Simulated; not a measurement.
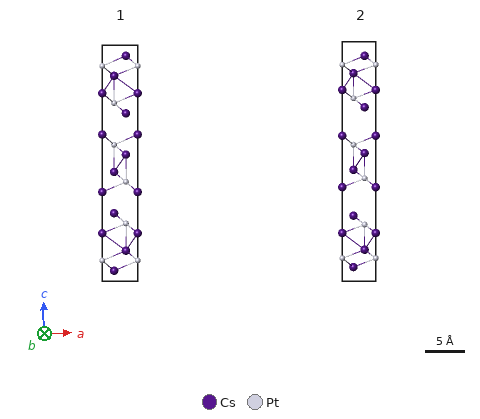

Two geometries of solid Cs2Pt (built on the Na2O-166 type type), drawn at one scale. One is the start of a relaxation, the other its converged end. Style: ball-and-stick. Shown: the conventional cell (3 times the calculation's cell), along the b axis. Lengths and directions refer to the drawn axes.

All numbers below come from DFT, PBEsol, plane waves, PAW. (plane-wave cutoff 420 eV; k-point mesh 6 × 6 × 6; occupations fermi dirac; smearing width 0.03 eV; no spin polarisation; cell and atoms relaxed; force threshold 0.01 eV/Å; at most 120 steps)

> Which geometry has the lower energy?

Structure 1 is the relaxed one. The largest moves relative to the cell, 0.45 Å, are those of Cs atoms. By element the largest moves are Cs 0.45 Å, Pt 0.26 Å. The drawn cell changes as follows: a = b 5.050 → 5.344 Å (+5.8 %), c 31.323 → 30.851 Å (−1.5 %); the volume changes by +10.3 %. Among the contacts that change: Cs–Pt 3.291 → 3.560 Å, Cs–Pt 3.118 → 3.343 Å, Cs–Pt 3.139 → 3.362 Å, Cs–Cs 3.645 → 3.832 Å. The space group stays R-3m (No. 166). After 6 accepted moves (7 points after the start) the energy has fallen by 112 meV per atom. Largest force component: 0.74 eV/Å at the start, 0.0039 eV/Å at the end. Pressure: 4.62 GPa at the start and 0.02 GPa at the end. The SCF was repeated once at an unchanged geometry on a basis and grid sized afresh for the cell, which shifted the energy by 0.2 meV per atom at most. Cost: 2.6 min on 2 threads of Arm Neoverse N1, with other jobs on the host, peak memory 0.67 GiB.
